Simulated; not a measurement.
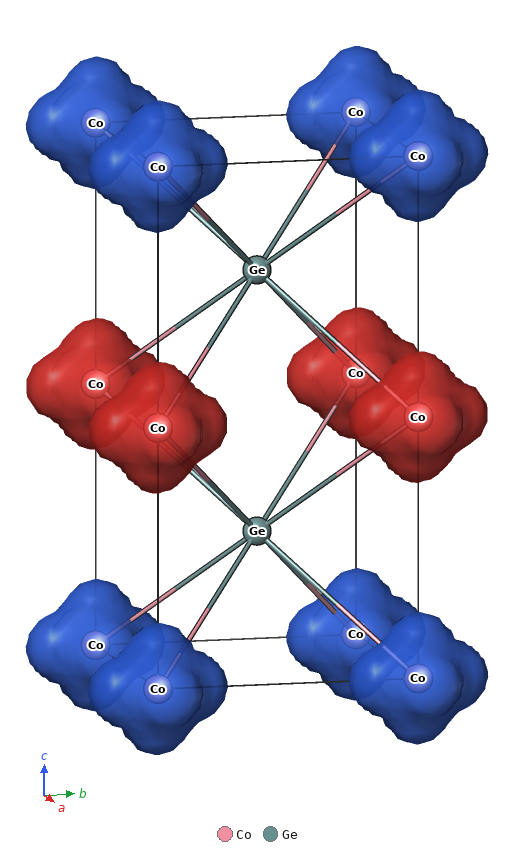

*CoGe. Isosurfaces of the magnetisation density (up minus down) at +0.08 (blue) and −0.08 e/Å³ (red), seen slightly off an axis. Sticks mark near contacts.*

Space group P4/mmm (the run itself found Pmmm); started from the CuAu (L1_0) prototype, which need not be the ambient phase; spin-polarised.

The calculation used DFT PBEsol, scalar-relativistic, plane waves, PAW.

In a PAW calculation such maps are meaningful between the atoms, not at the nuclei.

**Which atoms carry the moments, and with what signs?**

The largest spin moments sit on Co: +0.4 μB and −0.4 μB in one cell of 4 atoms: antiferromagnetic in this solution, which needn't be the ground state, with some nearest magnetic neighbours parallel and some opposed. The cell of the calculation (4 atoms) carries 0.0 μB of net spin moment.

Run time: a run of the PBEsol single point behind this (4 atoms in its input) took 79 s of wall time on one thread of Intel Xeon at 2.7 GHz, with a peak memory of 0.79 GiB. The host was shared, and the program was a development build.
